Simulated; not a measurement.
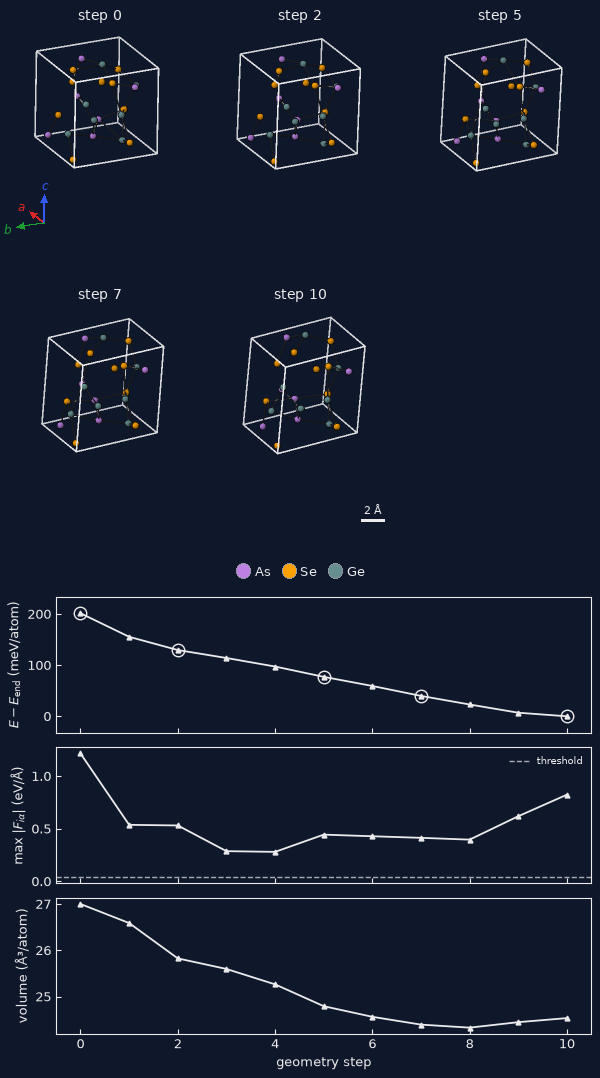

Frames of a relaxation of an amorphous cell of composition Ge7As6Se9 (coarse preliminary run), marked on the history of the run. Style: ball-and-stick. Shown: the cell of the calculation, from a free direction.

Case: the quenched liquid.

The calculation used an electronic-structure code, DFT PBE+D3(BJ), scalar-relativistic, plane waves, PAW.

Input file:
```yaml
crystal:
  lattice:
    - [8.34484, -0.344113, -0.165992]
    - [-0.344113, 8.534715, 0.165706]
    - [-0.165992, 0.165706, 8.36041]
  atoms:
    - { symbol: As, position: [0.0053992208, 0.2772575716, 0.8206401429] }
    - { symbol: As, position: [0.5971952767, 0.4296172068, 0.2554778359] }
    - { symbol: As, position: [0.8678852097, 0.9059256134, 0.0514617905] }
    - { symbol: As, position: [0.839439031, 0.530543445, 0.8944770554] }
    - { symbol: As, position: [0.3869131657, 0.7933172657, 0.6615912174] }
    - { symbol: As, position: [0.3857120901, 0.5933475465, 0.1629233047] }
    - { symbol: Se, position: [0.9375739649, 0.2335290441, 0.5344784033] }
    - { symbol: Se, position: [0.5230807578, 0.783615972, 0.9178457509] }
    - { symbol: Se, position: [0.802240346, 0.8173990613, 0.2948816246] }
    - { symbol: Se, position: [0.8528916712, 0.6291878746, 0.6339268118] }
    - { symbol: Se, position: [0.0130986072, 0.3255419732, 0.1779644964] }
    - { symbol: Se, position: [0.6376826356, 0.1836558952, 0.7841550093] }
    - { symbol: Se, position: [0.250702641, 0.4353595609, 0.805130861] }
    - { symbol: Se, position: [0.1728730228, 0.9328004884, 0.020585408] }
    - { symbol: Se, position: [0.4563743297, 0.1909776708, 0.3847557791] }
    - { symbol: Ge, position: [0.1832545378, 0.3497766885, 0.4426168018] }
    - { symbol: Ge, position: [0.358464454, 0.9081994862, 0.2496584011] }
    - { symbol: Ge, position: [0.3773285877, 0.0866121951, 0.677919032] }
    - { symbol: Ge, position: [0.0559122772, 0.8420382739, 0.6936160842] }
    - { symbol: Ge, position: [0.2286222014, 0.6592404725, 0.4177123934] }
    - { symbol: Ge, position: [0.2967982213, 0.2795542703, 0.0966160072] }
    - { symbol: Ge, position: [0.5587720009, 0.4114837645, 0.9093534969] }
  symmetry: { detect: false }
basis:
  ecutwfc: 420
kpoints:
  mp_grid: { grid: [2, 2, 2], shift: [0.5, 0.5, 0.5] }
hamiltonian:
  xc: pbe
  dispersion: d3bj
scf:
  occupations: { method: gaussian, width: 0.1 }
  lower_state_search: "off"
output:
  forces: true
  stress: true
  eigenvalues: true
relax:
  adjacent_minimum: "off"
  f_tol: 0.04
  max_steps: 70
  cell: { stress_tol: 0.3 }
```

Launched with:
```bash
dft run input.yaml --threads 2 --pin off --max-ram 5120MiB --backend cpu --events-out ev --progress --plain --runs-dir out
```

Q: What happens along the run?

A: The run was cut off at its time limit before the relaxation converged, so the last structure is only a point on the way. The largest move relative to the cell is that of Ge22, 1.27 Å along [3 1 2]. By element the largest moves are Ge 1.27 Å, Se 1.04 Å, As 1.02 Å. The volume changes by −9.1 %, with a 8.354 → 7.859 Å (−5.9 %), b 8.543 → 8.323 Å (−2.6 %), c 8.364 → 8.401 Å (+0.5 %), α 87.7° → 96.0°, β 92.3° → 93.1°, γ 94.7° → 98.1°. Some distances before and after: Se13–Ge19 5.303 → 3.089 Å, As1–Ge19 3.967 → 2.551 Å, Se11–Ge22 4.430 → 3.103 Å, As3–Se10 4.287 → 2.977 Å. New near contacts form: As1–Ge19 (3.97 → 2.55 Å), As2–Se9 (3.62 → 2.57 Å), As3–As4 (3.50 → 2.69 Å), As5–Ge17 (3.55 → 2.41 Å). Near contacts open: As5–Se8 (2.39 → 3.48 Å), Se13–Ge22 (2.70 → 3.92 Å), Se14–Ge17 (2.43 → 3.39 Å). Among the angles between lasting bonds that change: Se12–Ge18–Se15 90.6° → 139.3°, As2–As6–Ge17 125.7° → 83.6°, As5–Ge20–As6 119.7° → 80.0°. Over 10 geometry steps the energy falls by 201 meV per atom. Largest force component: 1.2 eV/Å at the start, 0.82 eV/Å at the end. Pressure: 0.47 GPa at the start and 0.25 GPa at the end. The run took 11 min on 2 threads of Arm Neoverse V1, with other jobs on the host, peak memory 1.6 GiB. From step 0 to 2: As4 moves most (0.38 Å), volume −4.4 %, energy −72.0 meV per atom. From step 2 to 5: Se12 moves most (0.56 Å), volume −4.0 %, energy −52.4 meV per atom. From step 5 to 7: Ge22 moves most (0.35 Å), volume −1.6 %, energy −37.3 meV per atom. From step 7 to 10: As and Ge atoms move most (0.47 Å), volume +0.6 %, energy −39.8 meV per atom.

Limits of the set-up: the periodic images lie only 8.4 Å apart, so the values are limited by the cell's size.
